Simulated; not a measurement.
**Geometry relaxation of Ge16N (part 2 of 2)**

Ge16N (defect cell, 17 atoms in the cell); DFT PBE-D3(BJ), scalar-relativistic, plane waves, PAW, PAW set soft_1, no spin polarisation; cutoff 420 eV, 2×2×2 k-mesh, Fermi–Dirac smearing of 0.15 eV. It belongs to a series of runs on one base structure; here: start relaxed.

Geometry of the input (Å; fractional positions):
```
0.0000  5.6600  5.6600
5.6600  0.0000  5.6600
5.6600  5.6600  0.0000
Ge 0.0000  0.0000  0.0000
Ge 0.1250  0.1250  0.1250
Ge 0.0000  -0.0000  0.5000
Ge 0.1250  0.1250  0.6250
Ge 0.0000  0.5000  -0.0000
Ge 0.1250  0.6250  0.1250
Ge 0.0000  0.5000  0.5000
Ge 0.1250  0.6250  0.6250
Ge 0.5000  0.0000  -0.0000
Ge 0.6250  0.1250  0.1250
Ge 0.5000  -0.0000  0.5000
Ge 0.6250  0.1250  0.6250
Ge 0.5000  0.5000  -0.0000
Ge 0.6250  0.6250  0.1250
Ge 0.5000  0.5000  0.5000
Ge 0.6250  0.6250  0.6250
N  0.3110  0.3091  0.3174
```

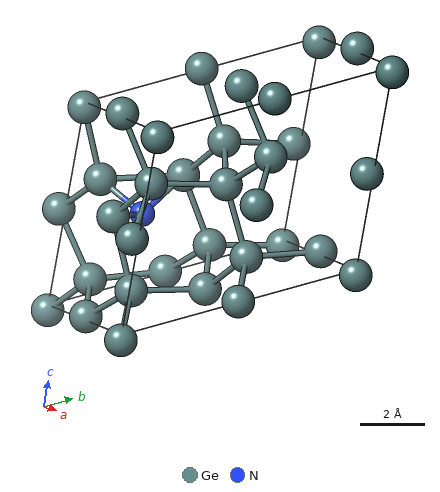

Figure 1. The geometry at step 7 of the log (ball-and-stick view of the cell of the calculation, seen slightly off an axis).

Trajectory as extended XYZ (Å, eV, eV/Å), 13 frames, from step=1 to step=13
```
17
Lattice="0.0000 5.6600 5.6600 5.6600 0.0000 5.6600 5.6600 5.6600 0.0000" Properties=species:S:1:pos:R:3:forces:R:3 step=1 energy=-69103.59146
Ge    0.0000    0.0000    0.0000    0.1880   0.2004   0.1495
Ge    1.4150    1.4150    1.4150    0.0480   0.0489   0.0458
Ge    2.8300    2.8300    0.0000    0.0700   0.0687  -0.0084
Ge    4.2450    4.2450    1.4150   -0.4201  -0.4290   0.2495
Ge    2.8300    0.0000    2.8300    0.0626   0.0056   0.0668
Ge    4.2450    1.4150    4.2450   -0.3663   0.2413  -0.3421
Ge    5.6600    2.8300    2.8300   -0.2469   0.3771   0.4123
Ge    7.0750    4.2450    4.2450    0.0021  -0.0701  -0.0645
Ge    0.0000    2.8300    2.8300    0.0027   0.0629   0.0685
Ge    1.4150    4.2450    4.2450    0.2438  -0.3869  -0.3539
Ge    2.8300    5.6600    2.8300    0.3973  -0.2485   0.4255
Ge    4.2450    7.0750    4.2450   -0.0706   0.0055  -0.0663
Ge    2.8300    2.8300    5.6600    0.3453   0.3381  -0.2391
Ge    4.2450    4.2450    7.0750   -0.0633  -0.0646  -0.0079
Ge    5.6600    5.6600    5.6600   -0.0467  -0.0460  -0.0496
Ge    7.0750    7.0750    7.0750   -0.1697  -0.1580  -0.2098
N     3.5456    3.5566    3.5097    0.0240   0.0547  -0.0764
17
Lattice="0.0000 5.6600 5.6600 5.6600 0.0000 5.6600 5.6600 5.6600 0.0000" Properties=species:S:1:pos:R:3:forces:R:3 step=2 energy=-69103.67604
Ge    0.0014    0.0014    0.0012    0.0229   0.0253   0.0168
Ge    1.4188    1.4191    1.4178   -0.0648  -0.0660  -0.0605
Ge    2.8244    2.8250   -0.0097    0.0042   0.0057   0.0276
Ge    4.2119    4.2110    1.4227   -0.0693  -0.0707   0.0930
Ge    2.8272   -0.0046    2.8255    0.0082   0.0298   0.0036
Ge    4.2157    1.4247    4.2186   -0.0312   0.0415  -0.0291
Ge    5.6512    2.8592    2.8630   -0.0724   0.0512   0.0557
Ge    7.0823    4.2507    4.2483   -0.0284  -0.0023  -0.0086
Ge   -0.0056    2.8272    2.8249    0.0294   0.0089   0.0027
Ge    1.4245    4.2139    4.2178    0.0538  -0.0411  -0.0376
Ge    2.8610    5.6518    2.8639    0.0609  -0.0844   0.0649
Ge    4.2509    7.0836    4.2490   -0.0027  -0.0278  -0.0076
Ge    2.8573    2.8564    5.6503    0.0236   0.0231  -0.0324
Ge    4.2481    4.2487    7.0789   -0.0065  -0.0051  -0.0298
Ge    5.6566    5.6569    5.6556    0.0628   0.0614   0.0669
Ge    7.0736    7.0737    7.0735   -0.0198  -0.0181  -0.0273
N     3.5462    3.5578    3.5085    0.0295   0.0687  -0.0983
17
Lattice="0.0000 5.6600 5.6600 5.6600 0.0000 5.6600 5.6600 5.6600 0.0000" Properties=species:S:1:pos:R:3:forces:R:3 step=3 energy=-69103.68848
Ge   -0.0181   -0.0190   -0.0165   -0.0103  -0.0068  -0.0188
Ge    1.3954    1.3953    1.3956   -0.0268  -0.0269  -0.0257
Ge    2.8129    2.8141   -0.0096   -0.0079  -0.0079  -0.0069
Ge    4.1951    4.1943    1.4264   -0.0256  -0.0291   0.0314
Ge    2.8197   -0.0016    2.8164   -0.0059   0.0014  -0.0058
Ge    4.2038    1.4290    4.2073    0.0180  -0.0265   0.0250
Ge    5.6464    2.8738    2.8778   -0.0087   0.0011   0.0137
Ge    7.0807    4.2618    4.2570    0.0031   0.0067   0.0068
Ge   -0.0030    2.8194    2.8148   -0.0003  -0.0062  -0.0061
Ge    1.4292    4.2009    4.2052   -0.0124   0.0048   0.0154
Ge    2.8769    5.6475    2.8798    0.0136  -0.0220   0.0243
Ge    4.2625    7.0828    4.2586    0.0073   0.0052   0.0074
Ge    2.8681    2.8670    5.6465   -0.0288  -0.0307   0.0370
Ge    4.2558    4.2568    7.0758    0.0057   0.0057  -0.0027
Ge    5.6794    5.6793    5.6797    0.0265   0.0260   0.0267
Ge    7.0921    7.0916    7.0947    0.0148   0.0172   0.0038
N     3.5487    3.5636    3.5001    0.0378   0.0878  -0.1255
17
Lattice="0.0000 5.6600 5.6600 5.6600 0.0000 5.6600 5.6600 5.6600 0.0000" Properties=species:S:1:pos:R:3:forces:R:3 step=4 energy=-69103.70772
Ge   -0.0490   -0.0543   -0.0390   -0.0171   0.0067  -0.0682
Ge    1.3614    1.3595    1.3665    0.0228   0.0249   0.0244
Ge    2.7909    2.7934   -0.0140   -0.0022  -0.0061  -0.0378
Ge    4.1678    4.1674    1.4275   -0.0385  -0.0668  -0.0396
Ge    2.8105    0.0019    2.8045   -0.0147  -0.0056  -0.0053
Ge    4.1929    1.4299    4.1989    0.0660  -0.0681   0.1108
Ge    5.6415    2.8940    2.8984    0.0286  -0.0498   0.0432
Ge    7.0800    4.2805    4.2710    0.0217  -0.0004   0.0139
Ge   -0.0001    2.8087    2.8002   -0.0109  -0.0152  -0.0024
Ge    1.4329    4.1857    4.1922   -0.0497   0.0202   0.0919
Ge    2.9015    5.6440    2.9038   -0.0112   0.0281   0.0717
Ge    4.2836    7.0847    4.2758   -0.0007   0.0304   0.0113
Ge    2.8748    2.8727    5.6487   -0.1041  -0.1156   0.0807
Ge    4.2645    4.2662    7.0723    0.0122   0.0093   0.0026
Ge    5.7111    5.7096    5.7171   -0.0219  -0.0229  -0.0274
Ge    7.1181    7.1154    7.1340    0.0451   0.0593  -0.0281
N     3.5633    3.5974    3.4517    0.0747   0.1715  -0.2416
17
Lattice="0.0000 5.6600 5.6600 5.6600 0.0000 5.6600 5.6600 5.6600 0.0000" Properties=species:S:1:pos:R:3:forces:R:3 step=5 energy=-69103.77007
Ge   -0.1005   -0.1190   -0.0683   -0.0713   0.0052  -0.1008
Ge    1.3054    1.2990    1.3234    0.1164   0.1224   0.1483
Ge    2.7446    2.7512   -0.0323    0.0069  -0.0124  -0.1198
Ge    4.1095    4.1088    1.4229    0.0508  -0.1157  -0.7801
Ge    2.8013    0.0108    2.7888   -0.0442  -0.0129  -0.0313
Ge    4.1806    1.4258    4.2021    0.1803  -0.1659   0.2601
Ge    5.6287    2.9272    2.9405    0.1272  -0.1867   0.1659
Ge    7.0791    4.3157    4.2923    0.0524  -0.0005   0.0374
Ge    0.0079    2.7963    2.7771   -0.0186  -0.0403  -0.0224
Ge    1.4402    4.1599    4.1822   -0.1511   0.0740   0.2629
Ge    2.9497    5.6374    2.9554   -0.1343   0.3270   0.2583
Ge    4.3265    7.0931    4.3065   -0.0138   0.0857   0.0328
Ge    2.8721    2.8644    5.6643   -0.2161  -0.2319   0.1464
Ge    4.2729    4.2762    7.0642    0.0410   0.0356   0.0202
Ge    5.7614    5.7560    5.7817   -0.1199  -0.1308  -0.1353
Ge    7.1559    7.1476    7.2116    0.1137   0.1079  -0.1034
N     3.6102    3.7061    3.2972    0.0805   0.1395  -0.0390
17
Lattice="0.0000 5.6600 5.6600 5.6600 0.0000 5.6600 5.6600 5.6600 0.0000" Properties=species:S:1:pos:R:3:forces:R:3 step=6 energy=-69103.94209
Ge   -0.1329   -0.1317   -0.0450   -0.1315  -0.0849   0.1195
Ge    1.2879    1.2805    1.3454    0.1030   0.1383   0.1479
Ge    2.6375    2.6700   -0.1608    0.1159   0.0141  -0.0170
Ge    4.0107    4.0356    1.2712    0.1015  -0.0069  -0.7442
Ge    2.8191    0.0288    2.8008   -0.0310   0.0043  -0.0159
Ge    4.1802    1.4331    4.2588    0.1594  -0.2778   0.1227
Ge    5.5730    2.9298    2.9318   -0.0389  -0.0613   0.1715
Ge    7.0309    4.3407    4.2420    0.1113  -0.0082   0.0685
Ge    0.0813    2.8536    2.7973   -0.0479  -0.0198  -0.0295
Ge    1.4764    4.2061    4.2648   -0.2586   0.1048   0.1847
Ge    3.0288    5.6480    3.0246   -0.1180   0.1744   0.1761
Ge    4.4198    7.1280    4.3201   -0.0840   0.0830   0.0661
Ge    2.8406    2.8254    5.7266   -0.0252  -0.0264   0.1757
Ge    4.2728    4.2683    7.0906    0.0487   0.0041  -0.0211
Ge    5.7783    5.7451    5.8196   -0.1045  -0.1238  -0.1104
Ge    7.1709    7.1176    7.2849    0.0706  -0.0483  -0.1368
N     3.6701    3.7776    3.1370    0.1294   0.1344  -0.1578
17
Lattice="0.0000 5.6600 5.6600 5.6600 0.0000 5.6600 5.6600 5.6600 0.0000" Properties=species:S:1:pos:R:3:forces:R:3 step=7 energy=-69104.12909
Ge   -0.1460   -0.1250    0.0227   -0.0851  -0.0880   0.1058
Ge    1.2891    1.2925    1.3969    0.0807   0.1476   0.1154
Ge    2.5709    2.6039   -0.2383    0.0798  -0.0805  -0.0738
Ge    3.9622    3.9915    1.1207    0.1688   0.0558  -0.6160
Ge    2.8388    0.0332    2.8108   -0.0091   0.0073   0.0529
Ge    4.1953    1.4066    4.3095    0.0918  -0.1347   0.0043
Ge    5.5292    2.9298    2.9440   -0.0252  -0.0603   0.1874
Ge    7.0206    4.3457    4.2135    0.0913  -0.0024   0.0627
Ge    0.1042    2.8966    2.8231   -0.0201  -0.0003   0.0267
Ge    1.4590    4.2444    4.3455   -0.1194   0.1325   0.0755
Ge    3.0490    5.6485    3.0775   -0.2198   0.1217   0.2228
Ge    4.4618    7.1404    4.3282   -0.1021   0.0986   0.0820
Ge    2.8337    2.8090    5.7582    0.0478   0.0619   0.0948
Ge    4.2785    4.2686    7.1008    0.0174  -0.0372  -0.0551
Ge    5.7852    5.7264    5.8219   -0.0259  -0.0562  -0.0495
Ge    7.1777    7.0944    7.3059    0.0044  -0.1186  -0.1082
N     3.7364    3.8500    2.9686    0.0249  -0.0470  -0.1282
17
Lattice="0.0000 5.6600 5.6600 5.6600 0.0000 5.6600 5.6600 5.6600 0.0000" Properties=species:S:1:pos:R:3:forces:R:3 step=8 energy=-69104.27550
Ge   -0.1195   -0.0660    0.0549   -0.0429  -0.0555   0.0831
Ge    1.3192    1.3358    1.4524    0.0496   0.0826   0.0774
Ge    2.5342    2.5371   -0.3169   -0.0134  -0.0530  -0.0372
Ge    3.9529    3.9939    0.9380    0.1391   0.0758  -0.3675
Ge    2.8533    0.0399    2.8415   -0.0179  -0.0028   0.0353
Ge    4.1979    1.4202    4.3397    0.0551  -0.0755   0.0335
Ge    5.4833    2.9485    2.9495    0.1021  -0.0236   0.1163
Ge    7.0143    4.3445    4.2072    0.0294   0.0387   0.0386
Ge    0.1102    2.9154    2.8725   -0.0240  -0.0106   0.0085
Ge    1.4457    4.2561    4.4163   -0.0575   0.0820   0.0764
Ge    3.0284    5.6083    3.1264   -0.1079   0.1559   0.1568
Ge    4.4802    7.1113    4.3354   -0.0313   0.0075   0.0265
Ge    2.8330    2.8055    5.8093   -0.0110   0.0156   0.0632
Ge    4.2854    4.2654    7.1356    0.0048  -0.0196  -0.0374
Ge    5.7908    5.7009    5.8400    0.0099  -0.0171  -0.0369
Ge    7.1780    7.0599    7.3357   -0.0582  -0.0119  -0.0640
N     3.7581    3.8798    2.7721   -0.0256  -0.1885  -0.1732
17
Lattice="0.0000 5.6600 5.6600 5.6600 0.0000 5.6600 5.6600 5.6600 0.0000" Properties=species:S:1:pos:R:3:forces:R:3 step=9 energy=-69104.37070
Ge   -0.0599    0.0039    0.0921   -0.0307  -0.0699   0.0781
Ge    1.3767    1.4046    1.5012    0.0271   0.0485   0.0561
Ge    2.4988    2.4947   -0.4068   -0.0242  -0.0511  -0.0329
Ge    3.9876    3.9879    0.7553    0.1025   0.1049  -0.3401
Ge    2.8731    0.0688    2.8885    0.0029   0.0268   0.0195
Ge    4.2065    1.4520    4.4001    0.0362  -0.0796   0.0043
Ge    5.4592    2.9721    2.9721    0.1924  -0.0445   0.1363
Ge    6.9985    4.3833    4.2171    0.0057   0.0374   0.0283
Ge    0.0996    2.9246    2.9193    0.0262  -0.0074   0.0154
Ge    1.4426    4.2568    4.4716   -0.0267   0.0389  -0.0059
Ge    3.0246    5.5144    3.1013   -0.0754   0.1926   0.1207
Ge    4.4741    7.0495    4.3063   -0.0371  -0.0283  -0.0075
Ge    2.8078    2.7964    5.8785   -0.0318   0.0176   0.0293
Ge    4.2713    4.2650    7.1802   -0.0022  -0.0145  -0.0160
Ge    5.7683    5.6960    5.8706    0.0006  -0.0074  -0.0518
Ge    7.1374    7.0418    7.3860   -0.0470   0.0425   0.0030
N     3.7794    3.8447    2.5763   -0.1183  -0.2066  -0.0371
17
Lattice="0.0000 5.6600 5.6600 5.6600 0.0000 5.6600 5.6600 5.6600 0.0000" Properties=species:S:1:pos:R:3:forces:R:3 step=10 energy=-69104.39631
Ge    0.0167    0.0435    0.1643   -0.0229   0.0261   0.0641
Ge    1.4449    1.4720    1.5637    0.1425   0.0751  -0.1448
Ge    2.4600    2.4453   -0.4974   -0.0691   0.0127   0.1015
Ge    4.0335    3.9848    0.5699   -0.1408  -0.1119   0.5226
Ge    2.9105    0.1011    2.9309    0.0257  -0.0933  -0.0235
Ge    4.2348    1.4438    4.4698   -0.0435   0.1359   0.1277
Ge    5.4527    2.9951    3.0380   -0.2853   0.1039  -0.1682
Ge    6.9985    4.4377    4.2385    0.0849   0.0192  -0.0019
Ge    0.1004    2.9279    2.9610   -0.1870  -0.0219  -0.0353
Ge    1.4351    4.2666    4.4915    0.0523  -0.0594   0.1255
Ge    2.9932    5.4443    3.0611    0.1548  -0.1806  -0.3635
Ge    4.4486    6.9792    4.2511    0.1304   0.0848  -0.0010
Ge    2.7759    2.7986    5.9171    0.0670  -0.0847   0.0382
Ge    4.2636    4.2604    7.2114    0.0009  -0.0082  -0.0562
Ge    5.7395    5.7087    5.8784   -0.0306   0.0678   0.1823
Ge    7.0694    7.0762    7.4385    0.0488  -0.0601  -0.1224
N     3.7682    3.7714    2.4221    0.0720   0.0944  -0.2456
17
Lattice="0.0000 5.6600 5.6600 5.6600 0.0000 5.6600 5.6600 5.6600 0.0000" Properties=species:S:1:pos:R:3:forces:R:3 step=11 energy=-69104.41212
Ge    0.0794    0.0741    0.2926   -0.0481  -0.1381   0.0929
Ge    1.5941    1.6046    1.5754   -0.1402  -0.0759   0.0605
Ge    2.4728    2.4941   -0.5658    0.0615  -0.0526  -0.0431
Ge    4.1062    3.9156    0.5864    0.2072   0.1922  -0.1923
Ge    2.9378    0.1087    2.9670   -0.0361   0.0559  -0.0206
Ge    4.2486    1.4224    4.5748    0.0138  -0.1686  -0.0355
Ge    5.3705    2.9578    3.0463    0.1115   0.0899  -0.0402
Ge    6.9492    4.4567    4.1942   -0.0944   0.0075  -0.0146
Ge    0.0990    2.9579    2.9658    0.1275  -0.0142  -0.0053
Ge    1.4548    4.2884    4.5326   -0.1323   0.0490  -0.0427
Ge    2.9723    5.3914    2.9484    0.0341  -0.0087   0.1470
Ge    4.4331    6.9571    4.1603   -0.0459  -0.0800  -0.0066
Ge    2.7713    2.7893    5.9526   -0.0308   0.0789  -0.0368
Ge    4.2553    4.2712    7.2132    0.0074  -0.0119   0.0856
Ge    5.6900    5.7295    5.8634    0.0059   0.0005  -0.1441
Ge    7.0272    7.0674    7.4153   -0.0801  -0.0180   0.0774
N     3.6840    3.6703    2.3871    0.0386   0.0939   0.1186
17
Lattice="0.0000 5.6600 5.6600 5.6600 0.0000 5.6600 5.6600 5.6600 0.0000" Properties=species:S:1:pos:R:3:forces:R:3 step=12 energy=-69104.41853
Ge    0.0243    0.0422    0.3133    0.0793   0.0776  -0.0517
Ge    1.5413    1.5549    1.5669    0.0078   0.0117   0.0217
Ge    2.4670    2.4767   -0.5437    0.0315  -0.0681  -0.0512
Ge    4.0764    3.9197    0.5935    0.0451   0.0439  -0.1278
Ge    2.9278    0.1018    2.9463    0.0326  -0.0023   0.0659
Ge    4.2576    1.4029    4.5498   -0.0727   0.0749  -0.0978
Ge    5.3976    2.9621    3.0330    0.0769  -0.0227   0.0727
Ge    6.9596    4.4458    4.1974   -0.0121   0.0249   0.0101
Ge    0.1154    2.9595    2.9561    0.0053   0.0535   0.0393
Ge    1.4205    4.3159    4.5380    0.1309  -0.0578  -0.1284
Ge    2.9935    5.4196    2.9912   -0.1012  -0.0574   0.0542
Ge    4.4538    6.9765    4.1774   -0.0432   0.0111   0.0478
Ge    2.7689    2.7944    5.9145    0.0266   0.0474   0.0143
Ge    4.2567    4.2619    7.2067   -0.0284  -0.0313  -0.0364
Ge    5.6993    5.7219    5.8564    0.0391  -0.0061  -0.0030
Ge    7.0460    7.0691    7.4041   -0.0275  -0.0461  -0.0048
N     3.7400    3.7317    2.4087   -0.1891  -0.0523   0.1753
17
Lattice="0.0000 5.6600 5.6600 5.6600 0.0000 5.6600 5.6600 5.6600 0.0000" Properties=species:S:1:pos:R:3:forces:R:3 step=13 energy=-69104.43198
Ge    0.0676    0.0846    0.2767    0.0169   0.0127   0.0510
Ge    1.5699    1.5825    1.5691   -0.0085  -0.0017  -0.0237
Ge    2.5084    2.5038   -0.5391    0.0201   0.0180   0.0213
Ge    4.1001    3.9815    0.5944   -0.0153  -0.0179   0.0065
Ge    2.9278    0.1020    2.9507    0.0150  -0.0154   0.0052
Ge    4.2418    1.4179    4.5459   -0.0163   0.0091  -0.0367
Ge    5.3901    2.9625    3.0291    0.0114  -0.0065   0.0254
Ge    6.9576    4.4390    4.1901   -0.0067   0.0013  -0.0022
Ge    0.1050    2.9490    2.9601   -0.0131   0.0117  -0.0043
Ge    1.4255    4.2842    4.5375    0.0146  -0.0144  -0.0408
Ge    2.9719    5.4005    2.9966   -0.0190  -0.0004   0.0380
Ge    4.4434    6.9565    4.1736   -0.0063  -0.0095  -0.0046
Ge    2.7549    2.7779    5.9412    0.0115   0.0051  -0.0068
Ge    4.2468    4.2517    7.2082    0.0167   0.0147   0.0251
Ge    5.6950    5.7043    5.8523   -0.0128  -0.0170  -0.0118
Ge    7.0234    7.0415    7.4170   -0.0008  -0.0001   0.0004
N     3.7165    3.7171    2.4064   -0.0075   0.0104  -0.0420
```

Key numbers

```json
{"quantity": "outcome", "value": "converged"}
{"quantity": "electrons treated", "value": "229"}
{"quantity": "free energy", "value": "−69104.4320 eV"}
{"quantity": "Fermi energy", "value": "8.686 eV"}
{"quantity": "final volume", "value": "362.64 Å³"}
{"quantity": "largest force (length of the vector) at the end", "value": "0.055 eV/Å"}
{"quantity": "wall time", "value": "2.5 min (CPU time 4.8 min)"}
{"quantity": "peak memory", "value": "1 GiB"}
```

The input asks for low accuracy. The cell holds an odd number of electrons but the run has no spin polarisation.
